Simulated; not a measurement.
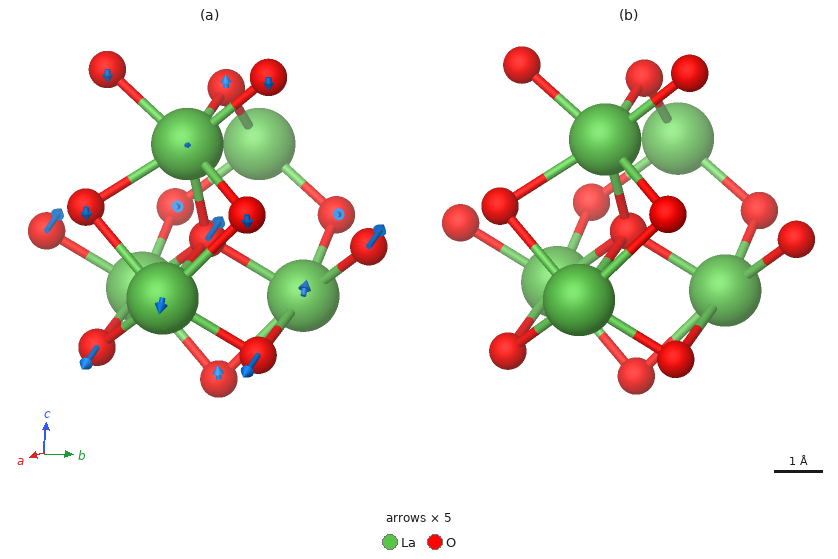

The structure of crystalline La$_{2}$O$_{3}$ (built on the B-type host type) before (left) and after (right) a relaxation, at one scale. The blue arrows give the displacements (the part carried along by the change of the cell is left out), 5 times their true length.

Style: ball-and-stick. Shown: the atoms within 4.2 Å of the atom that moves most (axes of the conventional cell (2 times the calculation's cell) (origin shifted)), slightly off an axis. Lengths and directions refer to the drawn axes.

These are results of an electronic-structure code, DFT, PBE, plane waves, PAW, not measurements. (plane-wave cutoff 420 eV; k-point mesh 6 × 6 × 4; occupations fermi dirac; smearing width 0.02 eV; no spin polarisation; cell and atoms relaxed; force threshold 0.005 eV/Å)

**Summarise the run.**

The largest moves relative to the cell, 0.18 Å, are those of O atoms. Largest moves by element: O 0.18 Å, La 0.07 Å. Cell: a 14.584 → 14.772 Å (+1.3 %), b 3.650 → 3.804 Å (+4.2 %), c 9.013 → 9.225 Å (+2.4 %), β 100.1° → 100.4°. Volume +7.9 %. Among the contacts that change: La–O 2.668 → 2.952 Å, La–La 3.390 → 3.531 Å, La–O 2.511 → 2.613 Å, La–O 2.585 → 2.676 Å. Bond angles that change, for instance: La–O–La 97.9° → 93.9°, La–O–La 102.6° → 106.2°, La–O–La 83.8° → 81.2°. The space group stays C2/m (No. 12). Over 8 accepted moves (10 points after the start) the energy falls by 0.740 eV per cell of the calculation. Largest force component: 0.32 eV/Å at the start, 0.002 eV/Å at the end. Pressure: 11.93 GPa at the start and 0.01 GPa at the end. The SCF was repeated twice at an unchanged geometry on a basis and grid sized afresh for the cell, which shifted the energy by 74.6 meV per cell of the calculation at most.

Run time: the PBE relaxation behind this (15 atoms in its input) took 7.6 min on one NVIDIA H100 GPU, with 2 threads of AMD EPYC 7R13 (Zen 3). The machine was shared, so the time is rough. The program was a development build.
